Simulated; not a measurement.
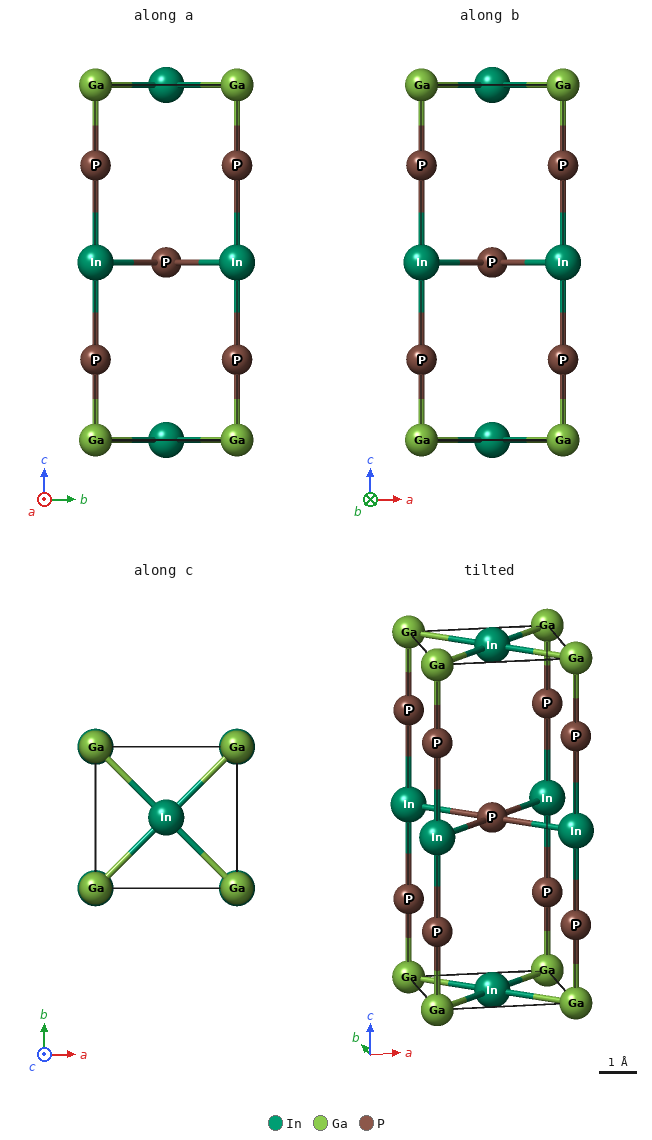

An orthographic ball-and-stick view of the structure, along the a axis, along the b axis, along the c axis and slightly off an axis. One conventional unit cell is framed, with atoms on its boundary repeated.

Lattice parameters: a = 3.9240 Å, b = 3.9240 Å, c = 9.8462 Å, α = 90.000°, β = 90.000°, γ = 90.000°.

### From the views, write a CIF with its space group and independent sites, with free fractional coordinates to two decimals.

```cif
data_structure
_symmetry_space_group_name_H-M 'P 4/m m m'
_symmetry_Int_Tables_number 123
_cell_length_a 3.9240
_cell_length_b 3.9240
_cell_length_c 9.8462
_cell_angle_alpha 90.000
_cell_angle_beta 90.000
_cell_angle_gamma 90.000
_cell_volume 151.61
loop_
_atom_site_label
_atom_site_type_symbol
_atom_site_symmetry_multiplicity
_atom_site_Wyckoff_symbol
_atom_site_fract_x
_atom_site_fract_y
_atom_site_fract_z
_atom_site_occupancy
In1 In 1 b 0.00 0.00 0.50 1
In2 In 1 c 0.50 0.50 0.00 1
Ga1 Ga 1 a 0.00 0.00 0.00 1
P1 P 2 g 0.00 0.00 0.23 1
P2 P 1 d 0.50 0.50 0.50 1
```

Starting structure: a random cell made by a generator, so it need not be a real form of the compound. The picture shows the end point of a geometry optimisation with DFT PBE, scalar-relativistic, plane waves, PAW.

Cost: the PBE cell relaxation behind this (6 atoms in its input) took 1.9 min (wall time) on one thread of Arm Neoverse V1, with a peak memory of 0.56 GiB. The command was `dft run input.yaml --threads 1 --pin off --max-ram 2560MiB --backend cpu --events-out ev --progress --plain --runs-dir out`. The host was shared, so the time is rough. The program was a development build.
